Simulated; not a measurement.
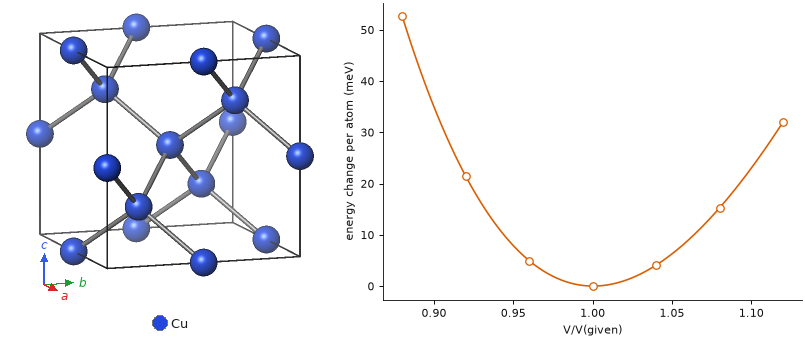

The picture above shows the energy change per atom against V/V(given) for Cu, space group Fd-3m (No. 227). The conventional cell is drawn beside the plot.

Structure:
```
CELL_PARAMETERS angstrom
0.00000 2.73509 2.73509
2.73509 0.00000 2.73509
2.73509 2.73509 0.00000
ATOMIC_POSITIONS crystal
Cu 0.12500 0.12500 0.12500
Cu 0.87500 0.87500 0.87500
```

Calculation: plane-wave DFT, scalar-relativistic PAW made under PBE with cores redone for the functional, no dispersion; the given relaxed cell is scaled uniformly, energy at zero smearing counts from the unscaled cell, pressure at the given Fermi-Dirac smearing is positive in compression. Level: BLYP, no spin polarisation.

wave cutoff 420 eV; smearing width 0.1 eV; k mesh 11×11×11.

V(given) is 20.46 Å³/atom.

From this curve and the settings, what does the calculation give for the pressure at the same points?

The pressure falls from 7.81 GPa at V/V(given) 0.88 to −3.74 GPa at 1.12, and changes sign near 1.00.

```
V/V(given)  pressure (GPa)
      0.88            7.81
      0.92            4.56
      0.96            2.01
      1.00            0.02
      1.04           -1.55
      1.08           -2.78
      1.12           -3.74
```

Cost: 7 timed runs behind this (BLYP equation of state; inputs of 2 atoms) took 0.74 to 1.1 s of wall time each (median 0.98 s), on 2 threads of AMD EPYC 9R45 (Zen 5). The hosts were shared, so the times are rough. The program was a development build.
